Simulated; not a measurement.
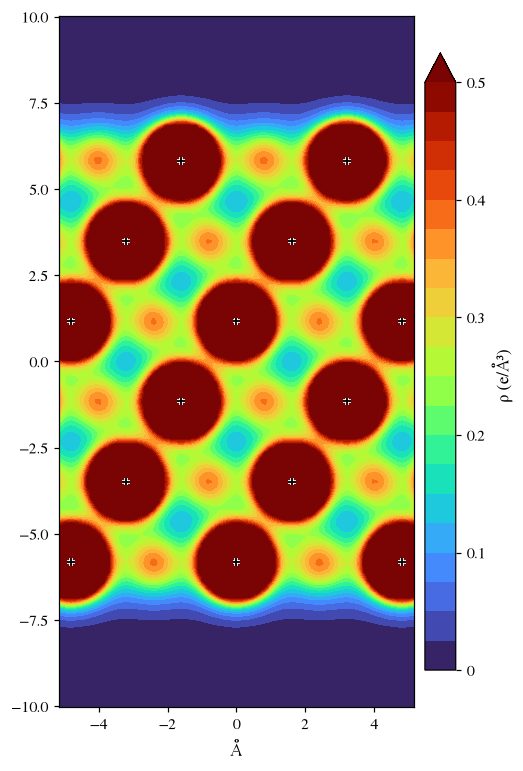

The valence pseudo-density on a plane through atoms (crosses mark nuclei in the plane).

Level of theory: DFT PBE, spin-orbit coupling, plane waves, PAW.

Candidates:
A. Pt (slab), a = 2.77 Å, b = 2.77 Å, c = 28.33 Å, α = 90.00°, β = 90.00°, γ = 60.00°. 
B. Te₂Mo (slab), a = 6.33 Å, b = 3.47 Å, c = 20.11 Å, α = 90.00°, β = 90.00°, γ = 90.00°. 

> Which candidate gave the map?

Candidate A: Pt on the (11̄0) plane of the calculation cell, a cut from vacuum to vacuum, which holds Pt. Pt–Pt (2.82 Å): ρ is about 0.35 e/Å³ halfway.

Of two timed runs behind this (inputs of 6 atoms), the shorter took 2.9 min of wall time and the longer 16 min, on 2 to 4 threads of Arm Neoverse N1 or Arm Neoverse V1. The hosts were shared, and the program was a development build.
